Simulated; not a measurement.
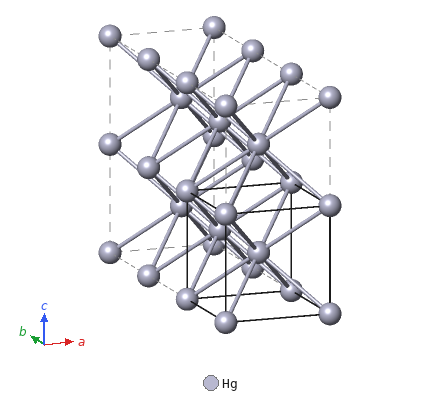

Hg (Im-3m, No. 229): the input geometry of a calculation; the starting structure was generated, so it need not be a known form of this composition.

```
Hg
1.0
     3.58272    0.00000    0.00000
     0.00000    3.58272    0.00000
     0.00000    0.00000    3.58272
Hg
2
Direct
  0.00000 0.00000 0.00000
  0.50000 0.50000 0.50000
```

What will an iDPC-like image along [211] show? Simulated as the projected potential of neutral atoms (B = 0.8 Å²) blurred by a 0.53 Å probe, the thin-sample limit of integrated differential phase contrast.

The columns repeat on a rectangular net of 1.03 × 2.53 Å (plane group p2mm). All columns are alike (Hg). The shortest distance between visible columns is 1.03 Å in projection. Along the beam the structure repeats every 8.78 Å (by the cell; the image doesn't show it).

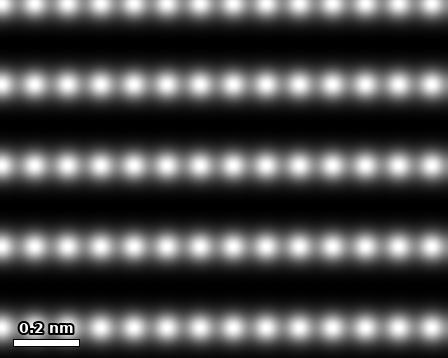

The simulated image.

Time and hardware: the PBE single point behind this needed 1.1 s of wall time on 2 threads (processor not recorded). The program was a development build.
